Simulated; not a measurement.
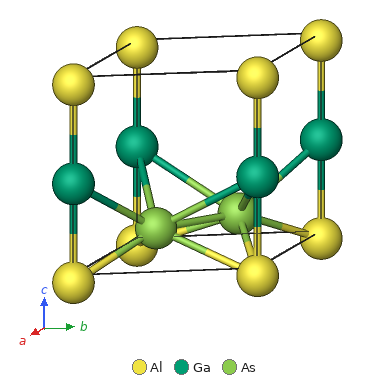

We look at a ball-and-stick model of the crystal slightly off an axis. One simulation cell is framed, with atoms on its boundary repeated.

The run was set up as follows:
```yaml
crystal:
  lattice:
    - [4.6910845163, 0.0, 0.0]
    - [-2.3455422581, 4.0625983624, 0.0]
    - [0.0, 0.0, 5.0787632718]
  atoms:
    - { symbol: Al, position: [0.0, 0.0, 0.9609006384] }
    - { symbol: Ga, position: [0.0, 0.0, 0.4602595637] }
    - { symbol: As, position: [0.3333333333, 0.6666666667, 0.1615300039] }
    - { symbol: As, position: [0.6666666667, 0.3333333333, 0.1615300039] }
basis:
  ecutwfc: 420
kpoints:
  mp_grid: { grid: [12, 12, 10] }
  band_path:
    path:
      - [[0.0, 0.0, 0.0], [0.5, 0.0, 0.0], [0.33333333, 0.33333333, 0.0], [0.0, 0.0, 0.0], [0.0, 0.0, 0.5], [0.5, 0.0, 0.5], [0.33333333, 0.33333333, 0.5], [0.0, 0.0, 0.5]]
      - [[0.5, 0.0, 0.5], [0.5, 0.0, 0.0]]
      - [[0.33333333, 0.33333333, 0.5], [0.33333333, 0.33333333, 0.0]]
    npoints: 14
hamiltonian:
  xc: pbe
scf:
  occupations: { method: gaussian, width: 0.1 }
  n_extra_bands: 10
output:
  forces: true
  stress: true
  eigenvalues: true
  populations: true
  dos: { projected: true, de: 0.02, nscf_kmesh: { grid: [15, 15, 12] } }
  bader: true
  write_density: true
  write_potential: true
  elf: true
  volumetric_format: npy
```
Run as:
```sh
dft run input.yaml --threads 1 --pin off --max-ram 2560MiB --backend cpu --events-out ev --progress --plain --runs-dir out
```

Run with DFT PBE, scalar-relativistic, plane waves, PAW and these settings: a kinetic-energy cutoff of 420 eV, a 12×12×10 mesh of k-points, Gaussian smearing of 0.1 eV, no spin polarisation.

Question: State the Bader charges by element.

Answer: Al +1.19 e; Ga -0.22 e; As -0.49 e.

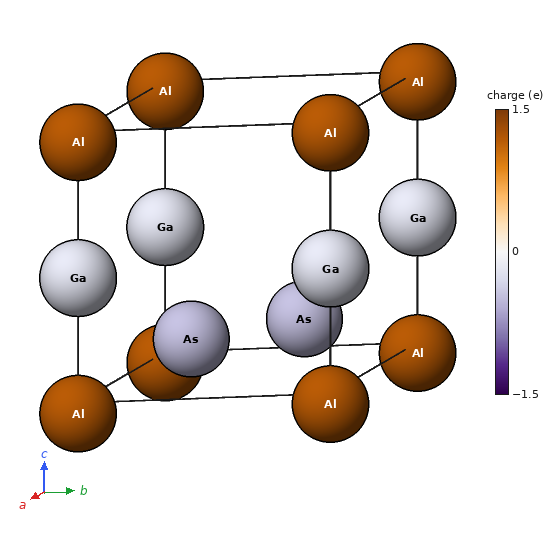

The atoms coloured by those charges.

The model was built from a random cell made by a generator, so it need not be a real form of the compound. Earlier steps of the study may have refined or changed the cell and positions. An electronic-structure calculation with the program was run on it.

The PBE single point behind this (4 atoms in its input) took 58 s on one thread of Intel Xeon Platinum 8559C (Emerald Rapids), with a peak memory of 0.72 GiB. The host was shared, so the time is rough. The program was a development build.
